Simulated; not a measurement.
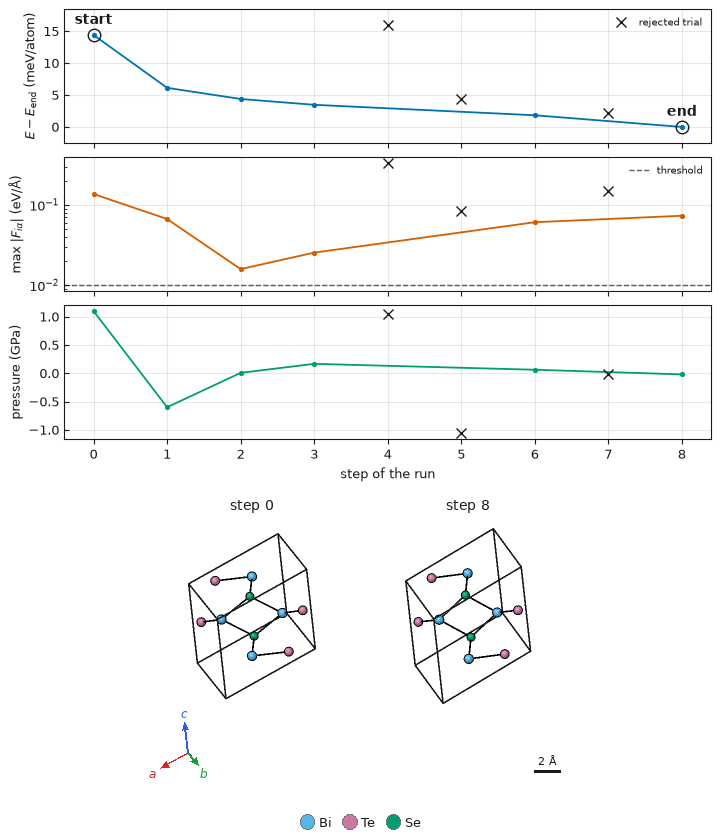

First and last geometry of a relaxation of a crystal of Bi₂Te₂Se (built on the Ba2I2O-72 type type), with the history of the run. Style: ball-and-stick. Shown: the cell of the calculation, from a free direction.

Computed with DFT, r2SCAN+rVV10, plane waves, PAW. Set-up: plane-wave cutoff 500 eV; k-point mesh 4 × 4 × 6; occupations fermi dirac; smearing width 0.03 eV; no spin polarisation; cell and atoms relaxed; force threshold 0.01 eV/Å; at most 120 steps.

Question: Did the run converge, and what did it change?

Answer: The run was cut off at its time limit before it had confirmed the relaxation, so the last structure need not be the relaxed one. The energy falls by 14.4 meV per atom in 5 accepted moves (8 points after the start). The largest force component goes from 0.14 to 0.073 eV/Å. Pressure: 1.10 GPa at the start and −0.02 GPa at the end. The line search rejected the trial steps at points 4, 5, 7 of the run, counted from 0. The largest moves relative to the cell, 0.10 Å, are those of Bi atoms. By element the largest moves are Bi 0.10 Å, Se 0.05 Å, Te 0.02 Å. The volume changes by +3.4 %, with a = b 7.956 → 7.916 Å (−0.5 %), c 6.193 → 6.587 Å (+6.4 %), α 112.9° → 114.4°, β 112.9° → 114.4°, γ 97.5° → 95.3°. Some distances before and after: Bi–Te 3.285 → 3.553 Å, Bi–Te 3.277 → 3.438 Å, Bi–Te 3.244 → 3.159 Å, Bi–Te 3.251 → 3.299 Å. Among the angles between lasting bonds that change: Se–Bi–Se 63.4° → 69.1°, Bi–Se–Bi 116.6° → 110.9°, Te–Bi–Se 140.8° → 145.1°. The space group stays C2/c (No. 15).

The r2SCAN+rVV10 relaxation behind this (10 atoms in its input) was stopped at its time limit after 7.6 min of wall time on 4 threads of Arm Neoverse V1, with a peak memory of 2.7 GiB. Command: `dft run input.yaml --threads 4 --pin off --max-ram 4608MiB --backend cpu --events-out ev --progress --plain --runs-dir out`. The host was shared, so the time is rough. The program was a development build.
